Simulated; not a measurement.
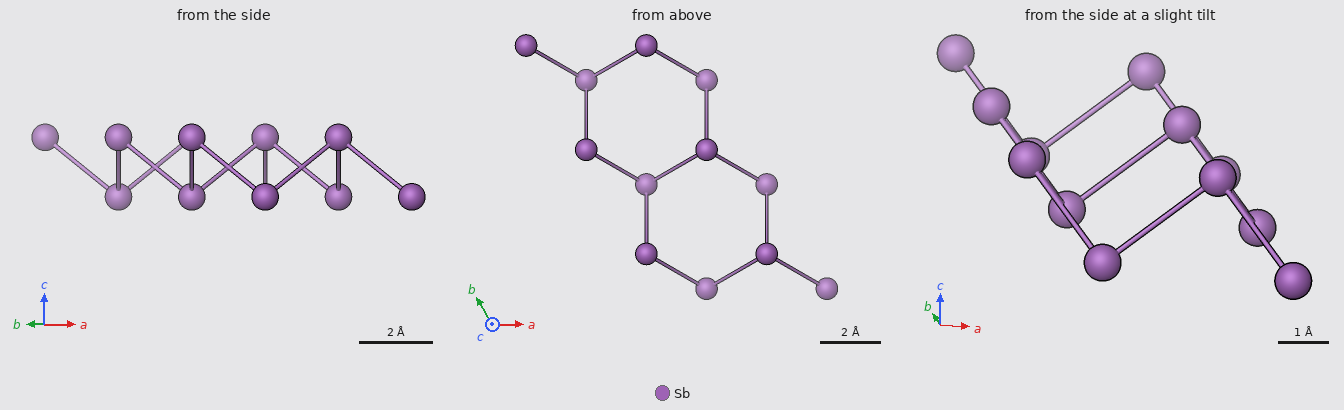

A ball-and-stick picture of a periodic sheet, seen from the side, from above and from the side at a slight tilt. The surface normal points up in side views; the vacuum is left out. 2×3 cells are drawn in the plane, with atoms at the edges repeated.

The cell holds 2 Sb.

What is its extent along the surface normal?

Answer. About 1.7 Å from the lowest to the highest atom.

What is the order of the atomic planes, starting from the top?

Answer. Two planes: Sb / Sb.

How are the atoms bonded?

Answer. Each Sb has three Sb in a trigonal pyramidal arrangement at about 2.9 Å. The contacts within bonding distance build Sb layers parallel to the surface.

The structure was taken from a structure type filled with this element by a generator (whether the element takes this form wasn't checked). It is drawn as it came out of a relaxation with the program, DFT PBE+D3(BJ), scalar-relativistic, plane waves, PAW.

The PBE+D3(BJ) cell relaxation behind this (2 atoms in its input) took 37 s of wall time on one thread (processor not recorded). The command was `dft run input.yaml --threads 1 --pin off --max-ram 3072MiB --backend cpu --events-out ev --progress --plain --runs-dir out`. The program was a development build.
